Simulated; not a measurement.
Band-structure calculation of MgI2

The run: band-structure calculation of MgI2 (I4₁/amd, 6 atoms in the cell). Method and program: DFT, r2SCAN+rVV10, plane waves, PAW, no spin polarisation.

The structure was built on a prototype by a generator. The geometry comes from this level: r2scan-rvv10. Figures and captions count atoms from 1; the log counts them from 0 in places.

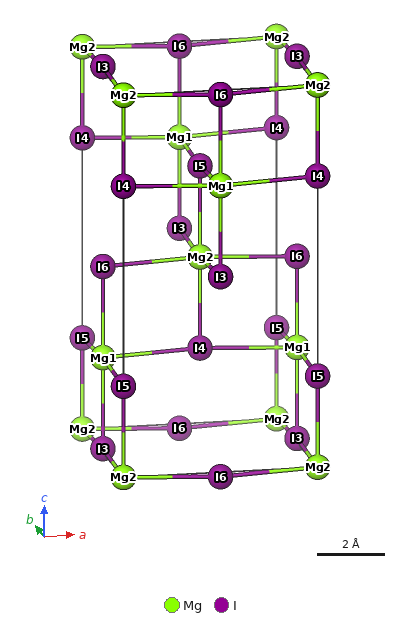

The structure (ball-and-stick view of the cell 2 times as large as that of the calculation, set on its symmetry axes, seen slightly off an axis; atoms are numbered from 1 in the order of the input). Near neighbours in the crystal (not all of them lie inside the picture): Mg has 6 I at 2.82 to 2.98 Å; I has 3 Mg at 2.82 to 2.98 Å.

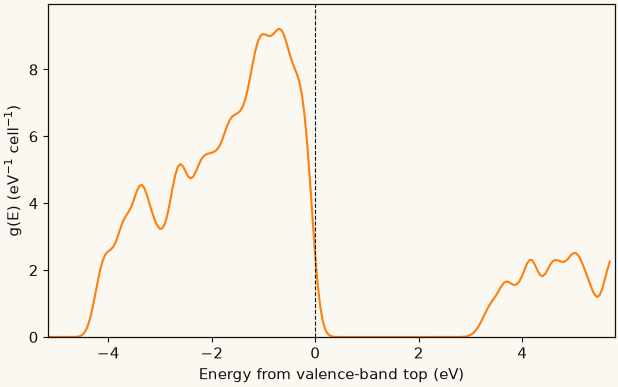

Density of states (the curve is built from the levels of the k mesh with Gaussians 0.3 eV wide, which also blur the band edges), with energies from the valence-band top. There is a gap of 3.14 eV on the k-point mesh. Small ripples come from the finite k-point mesh.

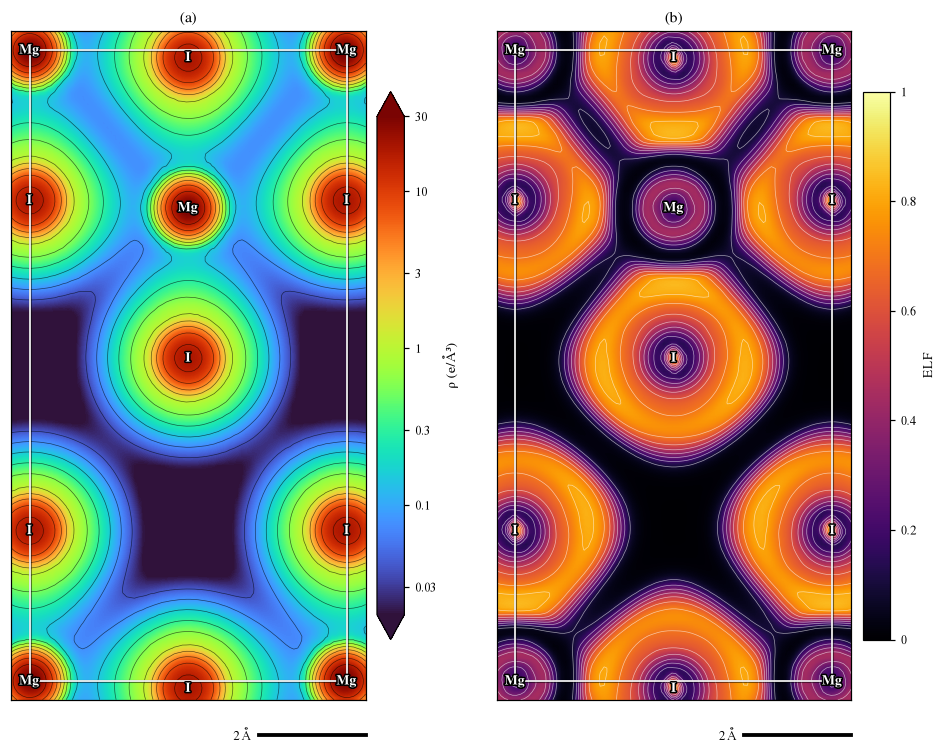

(a) valence charge density (pseudo); (b) electron localisation function on the (100) plane of the conventional cell. Atoms in the plane: Mg and I. Away from the nuclei the density in this plane falls to 0.005 e/Å³ at its lowest. In a PAW calculation such maps are meaningful between the atoms, not at the nuclei.

These pictures come from the run below.

### The input
```yaml
crystal:
  lattice:
    - [-2.9718963557, 2.9718963557, 5.9108452749]
    - [2.9718963557, -2.9718963557, 5.9108452749]
    - [2.9718963557, 2.9718963557, -5.9108452749]
  atoms:
    - { symbol: Mg, position: [0.75, 0.25, 0.5] }
    - { symbol: Mg, position: [0.0, 0.0, 0.0] }
    - { symbol: I, position: [0.5117173749, 0.0117173749, 0.5] }
    - { symbol: I, position: [0.7617173749, 0.7617173749, 0.0] }
    - { symbol: I, position: [0.2382826251, 0.2382826251, 0.0] }
    - { symbol: I, position: [0.9882826251, 0.4882826251, 0.5] }
kpoints:
  mp_grid: { grid: [8, 8, 8] }
  band_path:
    path:
      - [0.0, 0.0, 0.0]
      - [0.0, 0.0, 0.5]
      - [0.25, 0.25, 0.25]
      - [0.0, 0.5, 0.0]
      - [0.5, 0.5, -0.5]
      - [0.3131987, 0.6868013, -0.3131987]
      - [-0.3131987, 0.3131987, 0.3131987]
      - [-0.1263974001, 0.1263974001, 0.5]
      - [0.5, 0.5, -0.1263974001]
    npoints: 1
hamiltonian:
  xc: r2scan
  dispersion: rvv10
scf:
  occupations: { method: fermi_dirac, width: 0.03 }
  n_extra_bands: 5
output:
  forces: true
  stress: true
  eigenvalues: true
  write_density: true
  write_potential: true
  elf: true
  volumetric_format: npy
```

Run as:
```bash
dft run input.yaml --threads 2 --pin off --max-ram 2211MiB --backend cpu --events-out ev --progress --plain --runs-dir out
```

### Output
```
scf.n_extra_bands = 5 over 44 filled bands (N_el = 88.0): the run solves 49 bands
Engine: dft, x86_64-unknown-linux-gnu
Pseudopotentials: kind: paw
Pseudopotential: Mg, paw, valence charge 10, recommended cutoff 500 eV (meta_gga), Mg.paw
Pseudopotential: I, paw, valence charge 17, recommended cutoff 500 eV (meta_gga), I.paw
Functional definition: r2SCAN+rVV10
  parameter k0 = 0.174
  parameter k1 = 0.065
  parameter a1 = 4.9479
  exchange = r2scan_x(k0 = k0, k1 = k1, a1 = a1)
  correlation = r2scan_c + rvv10(11.95, 0.0093)
Crystal: 6 atoms, lattice volume = 208.822 Å³
Basis set: ecut = 500 eV, 5325 PW (Γ), exchange–correlation on 240×240×240 points (64 copies of the dense FFT grid, shifted against one another)
Bands: 49, of which v1, the nominal top of the filled ones, is band 44 counted from 1 (43 counted from 0)
Symmetry: 16 space group operations
Space group: I41/amd (ITA 141), of the structure as read, at distance tolerance 5.9e-5 Å
k-points: 59 of 512
Non-local potential: Mg, projectors of the file, l = 0: 3, l = 1: 2, l = 2: 1
Non-local potential: I, projectors of the file, l = 0: 2, l = 1: 2, l = 2: 2, l = 3: 2
PAW form: soft (Blöchl's): semilocal exchange-correlation on the pseudo side does not see the compensation charge
rVV10 density: all electrons in the spheres
PAW frozen core: Mg, regenerated for the run's functional (the file was generated under x = pbe(κ = 0.804, μ = 0.2195149727645171), c = pbe(β = 0.06672455060314922))
PAW frozen core: I, regenerated for the run's functional (the file was generated under x = pbe(κ = 0.804, μ = 0.2195149727645171), c = pbe(β = 0.06672455060314922))
PAW one-centre angular grid: Mg, 302 points (default); XC on 224 Gauss nodes
PAW one-centre angular grid: I, 590 points (default); XC on 160 Gauss nodes
Initial density: superposition of atomic densities (neutral atoms: chi_scale 0, normalization atom), corrected by the library's trained network
Initial wavefunctions: pseudopotential atomic-orbital guess
Functional: x = r2scan, c = r2scan + rvv10(b = 11.95, C = 0.0093); τ floored in thin density (d = 2e-4 eV/Å³)
SCF iter   1: F=—  HF=-33962.433652 eV  |F-HF|=—  |Δ(HF+E_count)|=         —  Δρ=4.21e-3  dr2=3.25e-2  dr2_τ=3.98e-3  ethr=1.77e-3  ⟨swp⟩=9.8  Hψ=13217  notcnv=0
preconditioner: auto → Resta (q_TF=auto, 2.362 Å⁻¹)  ε∞=3.2  [insulator: Δε(μ)=3.125 eV  Ē_g=9.767 eV  σ=0.030 eV  W_gap=1.00  n_scr=36 (ndim 8)  ℏωp=14.5 eV  f_vac=0.098  D(μ)=0.00/eV (n_scr^D=0)  ε∞_Penn≈3.2]
SCF iter   2: F=—  HF=-33962.485119 eV  |F-HF|=—  |Δ(HF+E_count)|=   5.15e-2  Δρ=1.85e-3  dr2=1.01e-2  dr2_τ=1.70e-4  ethr=3.70e-5  ⟨swp⟩=2.8  Hψ=6447  notcnv=0  defer=59
SCF iter   3: F=—  HF=-33962.485063 eV  |F-HF|=—  |Δ(HF+E_count)|=   5.53e-5  Δρ=5.20e-4  dr2=1.22e-3  dr2_τ=1.72e-5  ethr=1.15e-5  ⟨swp⟩=3.0  Hψ=5665  notcnv=0  defer=59
SCF iter   4: F=—  HF=-33962.484962 eV  |F-HF|=—  |Δ(HF+E_count)|=   1.01e-4  Δρ=9.60e-5  dr2=2.97e-5  dr2_τ=3.63e-7  ethr=1.39e-6  ⟨swp⟩=2.0  Hψ=3612  notcnv=0  defer=59
SCF iter   5: F=—  HF=-33962.484967 eV  |F-HF|=—  |Δ(HF+E_count)|=   4.56e-6  Δρ=2.88e-5  dr2=1.83e-6  dr2_τ=7.44e-8  ethr=3.37e-8  ⟨swp⟩=3.0  Hψ=5434  notcnv=0  defer=59
SCF iter   6: F=—  HF=-33962.484967 eV  |F-HF|=—  |Δ(HF+E_count)|=   2.74e-7  Δρ=1.02e-5  dr2=2.09e-7  dr2_τ=6.92e-9  ethr=2.08e-9  ⟨swp⟩=2.0  Hψ=5310  notcnv=0  defer=59
SCF iter   7: F=-33962.484967 eV  HF=-33962.484967 eV  |F-HF|=3.11e-9  |Δ(HF+E_count)|=   1.03e-7  Δρ=1.96e-6  dr2=1.36e-8  dr2_τ=2.02e-10  ethr=1.14e-10  ⟨swp⟩=16.7  Hψ=20754  notcnv=0
SCF 1 converged in 7 iterations: F = -33962.484967 eV  dr2 = 1.36e-8
  greatest PAW one-centre occupation: 1.000 electrons in one spin orbital (limit 2), on the Mg atom at site 1 (counted from 0), in its partial waves of l = 0
NSCF: frozen V_eff on 9 k-points
SCF converged after 7 iterations
Free energy (F): -33962.484967 eV
Harris-Foulkes:  -33962.484967 eV  (|F-HF|=3.11e-9)
Internal energy: -33962.484967 eV  (E = F + TS)
E sigma→0 (E₀):  -33962.484967 eV
Fermi energy:    6.076562 eV
--- Per-component energies (eV) ---
  E_band       = -2360.667920
  E_kinetic    = 905.662073
  E_local      = -11608.208459  (includes V_loc(G=0)·N_el)
  E_nonlocal   = -169.367735
  E_hartree    = 5456.312699
  E_xc         = -528.474879
  E_vxc        = -634.386977  (∫ρ·V_xc dr)
  E_paw        = -19951.366160  (= ΣΔE_a)
  E_vpaw       = -1804.499122  (= ΣTr[D̂ρ^β])
  E_aug_tail   = -0.000205  (compensation charges beyond the density's cutoff)
  E_vtau       = 37.505024  (kinetic-family band-sum trace: ∫τ·v_τ [+ j·A + Jᵃ·Aᵃ] dr)
  E_ewald      = -8067.282097
  E_core_change = 0.239796  (= ΣΔE_core)
  E_smearing   = -0.000000  (= −TS)
  E_closure    = -0.000000  (closes the sum)
  Σ components = -33962.484967   (vs F -33962.484967, Δ=0.00e0)
--- Forces (eV/Å), atoms counted from 1 ---
  atom   1  Mg     0.00000000    -0.00000000     0.00000000
  atom   2  Mg    -0.00000000     0.00000000     0.00000000
  atom   3  I     -0.00000000    -0.00000000     0.00035103
  atom   4  I      0.00000000    -0.00000000     0.00035103
  atom   5  I      0.00000000    -0.00000000    -0.00035103
  atom   6  I      0.00000000    -0.00000000    -0.00035103
  max |Σ_I F_I| component: 2.28e-18 eV/Å
--- Stress (GPa, compression-positive) ---
        0.020906       0.000000       0.000000
        0.000000       0.020906       0.000000
        0.000000      -0.000000      -0.012238
  P = ⅓ Tr σ = 0.0099 GPa (0.099 kbar)
--- Band table (eV; the first three rows and the last of 59) ---
  k-point 0: bands = ["-73.9858", "-73.9857", "-40.1447", "-40.1447", "-40.1445", "-40.1441", "-40.1340", "-40.1340", "-40.1327", "-40.1327", "-40.0659", "-40.0655", "-40.0646", "-40.0645", "-40.0443", "-40.0443", "-40.0442", "-40.0442", "-40.0310", "-40.0307", "-40.0304", "-40.0303", "-39.0988", "-39.0988", "-39.0985", "-39.0985", "-39.0526", "-39.0519", "-8.0171", "-7.1026", "-7.0274", "-7.0079", "1.2276", "1.5048", "1.5048", "1.9884", "1.9884", "2.1607", "2.5650", "3.5987", "3.5987", "4.1731", "4.4409", "4.4409", "7.8610", "8.1657", "10.0047", "11.2052", "11.4655"]
  k-point 1: bands = ["-73.9857", "-73.9857", "-40.1448", "-40.1447", "-40.1446", "-40.1442", "-40.1340", "-40.1339", "-40.1327", "-40.1327", "-40.0658", "-40.0655", "-40.0647", "-40.0646", "-40.0443", "-40.0443", "-40.0442", "-40.0442", "-40.0310", "-40.0307", "-40.0304", "-40.0304", "-39.0987", "-39.0987", "-39.0984", "-39.0984", "-39.0525", "-39.0519", "-7.9565", "-7.1321", "-7.0639", "-7.0114", "1.0563", "1.3000", "1.5682", "1.6981", "2.2209", "2.6239", "2.9843", "3.3463", "3.6871", "3.9945", "4.0463", "4.4274", "8.0219", "8.5767", "10.4083", "11.3225", "11.5907"]
  k-point 2: bands = ["-73.9857", "-73.9857", "-40.1450", "-40.1449", "-40.1447", "-40.1444", "-40.1338", "-40.1338", "-40.1329", "-40.1328", "-40.0656", "-40.0653", "-40.0649", "-40.0648", "-40.0443", "-40.0442", "-40.0442", "-40.0442", "-40.0310", "-40.0306", "-40.0305", "-40.0304", "-39.0984", "-39.0984", "-39.0982", "-39.0982", "-39.0525", "-39.0520", "-7.7883", "-7.2003", "-7.1504", "-7.0401", "0.5365", "1.0174", "1.5420", "2.2042", "2.6980", "2.8087", "3.1756", "3.3650", "3.4952", "3.6680", "3.9635", "4.3783", "8.3837", "9.3275", "11.0833", "11.2299", "11.2653"]
  k-point 58: bands = ["-73.9857", "-73.9857", "-40.1451", "-40.1451", "-40.1439", "-40.1439", "-40.1340", "-40.1340", "-40.1327", "-40.1327", "-40.0657", "-40.0657", "-40.0646", "-40.0646", "-40.0444", "-40.0444", "-40.0440", "-40.0440", "-40.0310", "-40.0310", "-40.0302", "-40.0302", "-39.0988", "-39.0988", "-39.0985", "-39.0985", "-39.0522", "-39.0522", "-7.5972", "-7.5972", "-7.0248", "-7.0248", "1.0189", "1.0189", "2.2115", "2.2115", "2.8560", "2.8560", "2.8940", "2.8940", "3.7900", "3.7900", "4.0068", "4.0068", "7.6211", "7.6211", "10.1136", "10.1136", "10.9971"]
```

### File rho_z.tsv
```
# z_ang	rho[e/angstrom^3]
# format = dft-planar-average/11
# lattice	-2.971896356	2.971896356	5.910845275
# lattice	2.971896356	-2.971896356	5.910845275
# lattice	2.971896356	2.971896356	-5.910845275
# sites	6
# site	12	0.000000000	2.971896356	2.955422637
# site	12	0.000000000	0.000000000	0.000000000
# site	53	0.000000000	2.971896356	0.138519180
# site	53	0.000000000	0.000000000	9.004787092
# site	53	0.000000000	0.000000000	2.816903457
# site	53	-0.000000000	2.971896356	5.772326095
0.000000	9.348424e-1
0.120879	9.136875e-1
0.241758	8.531663e-1
0.362638	7.615535e-1
0.483517	6.508928e-1
0.604396	5.347558e-1
0.725275	4.258403e-1
0.846155	3.339040e-1
0.967034	2.642795e-1
1.087913	2.171902e-1
1.208792	1.884028e-1
1.329671	1.715343e-1
1.450551	1.610355e-1
1.571430	1.539427e-1
1.692309	1.495434e-1
1.813188	1.480277e-1
1.934067	1.495434e-1
2.054947	1.539427e-1
2.175826	1.610355e-1
2.296705	1.715343e-1
2.417584	1.884028e-1
2.538464	2.171902e-1
2.659343	2.642795e-1
2.780222	3.339040e-1
2.901101	4.258403e-1
3.021980	5.347558e-1
3.142860	6.508928e-1
3.263739	7.615535e-1
3.384618	8.531663e-1
3.505497	9.136875e-1
3.626377	9.348424e-1
3.747256	9.136875e-1
3.868135	8.531663e-1
3.989014	7.615535e-1
4.109893	6.508928e-1
4.230773	5.347558e-1
4.351652	4.258403e-1
4.472531	3.339040e-1
4.593410	2.642795e-1
4.714290	2.171902e-1
4.835169	1.884028e-1
4.956048	1.715343e-1
5.076927	1.610355e-1
5.197806	1.539427e-1
5.318686	1.495434e-1
5.439565	1.480277e-1
5.560444	1.495434e-1
5.681323	1.539427e-1
5.802202	1.610355e-1
5.923082	1.715343e-1
6.043961	1.884028e-1
6.164840	2.171902e-1
6.285719	2.642795e-1
6.406599	3.339040e-1
6.527478	4.258403e-1
6.648357	5.347558e-1
6.769236	6.508928e-1
6.890115	7.615535e-1
7.010995	8.531663e-1
7.131874	9.136875e-1
```

### File v_z.tsv
```
# z_ang	v_es[eV]	v_tot[eV]
# format = dft-planar-average/11
# xc	r2scan
# density_cutoff_ev	2500
# datasets	Mg=:simpson_from_first_knot:soft:shift=0	I=:simpson_from_first_knot:soft:shift=0
# lattice	-2.971896356	2.971896356	5.910845275
# lattice	2.971896356	-2.971896356	5.910845275
# lattice	2.971896356	2.971896356	-5.910845275
# sites	6
# site	12	0.000000000	2.971896356	2.955422637
# site	12	0.000000000	0.000000000	0.000000000
# site	53	0.000000000	2.971896356	0.138519180
# site	53	0.000000000	0.000000000	9.004787092
# site	53	0.000000000	0.000000000	2.816903457
# site	53	-0.000000000	2.971896356	5.772326095
0.000000	4.182400e0	-4.954220e0
0.120879	4.193557e0	-4.938025e0
0.241758	4.228858e0	-4.866869e0
0.362638	4.293043e0	-4.705857e0
0.483517	4.391876e0	-4.464608e0
0.604396	4.529883e0	-4.198826e0
0.725275	4.708719e0	-3.944995e0
0.846155	4.926712e0	-3.679271e0
0.967034	5.179474e0	-3.364038e0
1.087913	5.460640e0	-3.007965e0
1.208792	5.761813e0	-2.647697e0
1.329671	6.071059e0	-2.298578e0
1.450551	6.370040e0	-1.965247e0
1.571430	6.629241e0	-1.681343e0
1.692309	6.808935e0	-1.496072e0
1.813188	6.873574e0	-1.433527e0
1.934067	6.808935e0	-1.496072e0
2.054947	6.629241e0	-1.681343e0
2.175826	6.370040e0	-1.965247e0
2.296705	6.071059e0	-2.298578e0
2.417584	5.761813e0	-2.647697e0
2.538464	5.460640e0	-3.007965e0
2.659343	5.179474e0	-3.364038e0
2.780222	4.926712e0	-3.679271e0
2.901101	4.708719e0	-3.944995e0
3.021980	4.529883e0	-4.198826e0
3.142860	4.391876e0	-4.464608e0
3.263739	4.293043e0	-4.705857e0
3.384618	4.228858e0	-4.866869e0
3.505497	4.193557e0	-4.938025e0
3.626377	4.182400e0	-4.954220e0
3.747256	4.193557e0	-4.938025e0
3.868135	4.228858e0	-4.866869e0
3.989014	4.293043e0	-4.705857e0
4.109893	4.391876e0	-4.464608e0
4.230773	4.529883e0	-4.198826e0
4.351652	4.708719e0	-3.944995e0
4.472531	4.926712e0	-3.679271e0
4.593410	5.179474e0	-3.364038e0
4.714290	5.460640e0	-3.007965e0
4.835169	5.761813e0	-2.647697e0
4.956048	6.071059e0	-2.298578e0
5.076927	6.370040e0	-1.965247e0
5.197806	6.629241e0	-1.681343e0
5.318686	6.808935e0	-1.496072e0
5.439565	6.873574e0	-1.433527e0
5.560444	6.808935e0	-1.496072e0
5.681323	6.629241e0	-1.681343e0
5.802202	6.370040e0	-1.965247e0
5.923082	6.071059e0	-2.298578e0
6.043961	5.761813e0	-2.647697e0
6.164840	5.460640e0	-3.007965e0
6.285719	5.179474e0	-3.364038e0
6.406599	4.926712e0	-3.679271e0
6.527478	4.708719e0	-3.944995e0
6.648357	4.529883e0	-4.198826e0
6.769236	4.391876e0	-4.464608e0
6.890115	4.293043e0	-4.705857e0
7.010995	4.228858e0	-4.866869e0
7.131874	4.193557e0	-4.938025e0
```

### Key numbers

```tsv
quantity	value
outcome	converged
space group (tolerance 0.01 Å)	I4₁/amd (141)
electrons treated	88
free energy	−33962.4850 eV
Fermi energy	6.077 eV
gap on the k-point mesh	3.14 eV
pressure	0.01 GPa
largest force (length of the vector)	under 0.001 eV/Å
hardware	2 threads of AMD EPYC (Zen 3), 189 GiB of memory available, shared host
wall time	2.4 min (CPU time 4.6 min)
peak memory	1.8 GiB
```

### Remarks

Spin-orbit coupling is left out, which matters for I.
